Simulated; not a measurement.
```yaml
crystal:
  lattice:
    - [-2.92602, 2.92602, 0.00000]
    - [2.92602, 0.00000, 2.92602]
    - [11.70409, 11.70409, -11.70409]
  atoms:
    - { symbol: Nb, position: [0.33333, 0.66667, 0.66667] }
    - { symbol: Nb, position: [0.66667, 0.33333, 0.33333] }
    - { symbol: Nb, position: [0.00000, 0.00000, 0.00000] }
    - { symbol: As, position: [0.66667, 0.33333, 0.70833] }
    - { symbol: As, position: [0.00000, 0.00000, 0.37500] }
    - { symbol: As, position: [0.33333, 0.66667, 0.04167] }
    - { symbol: Nb, position: [0.66667, 0.33333, 0.83333] }
    - { symbol: Nb, position: [0.00000, 0.00000, 0.50000] }
    - { symbol: Nb, position: [0.33333, 0.66667, 0.16667] }
    - { symbol: As, position: [0.00000, 0.00000, 0.87500] }
    - { symbol: As, position: [0.33333, 0.66667, 0.54167] }
    - { symbol: As, position: [0.66667, 0.33333, 0.20833] }
```

Space group F-43m (the run itself found R3m); started from the zinc blende prototype, which need not be the ambient phase; spin-polarised.

All numbers below come from an electronic-structure code, DFT r2SCAN, scalar-relativistic, plane waves, PAW.

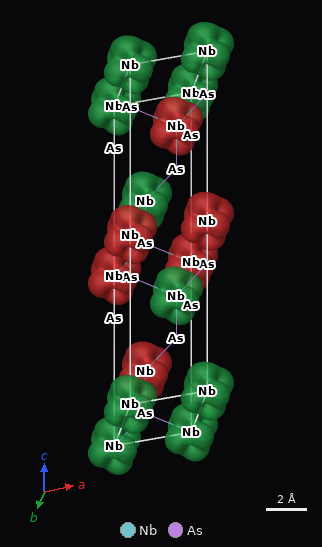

NbAs. Isosurfaces of the spin density (up minus down) at +0.03 (green) and −0.03 e/Å³ (red), seen at an oblique angle. Sticks mark near contacts.

Core electrons are frozen (PAW), and the valence fields are smoothed inside the atomic spheres.

Question: Which atoms carry the moments, and with what signs?

Answer: The largest spin moments sit on Nb: +0.7 μB (×3) and −0.7 μB (×3) in one cell of 12 atoms: antiferromagnetic in this solution, which needn't be the ground state, with some nearest magnetic neighbours parallel and some opposed. The cell of the calculation (4 atoms) carries 0.0 μB of net spin moment.

Cost: a run of the r2SCAN single point behind this (4 atoms in its input) took 2.7 min (wall time) on one thread of Intel Xeon Platinum 8375C (Ice Lake), with a peak memory of 0.96 GiB. Command: `dft run input.yaml --threads 1 --pin off --max-ram 2560MiB --backend cpu --events-out ev --progress --plain --runs-dir out`. The host was shared, and the program was a development build.
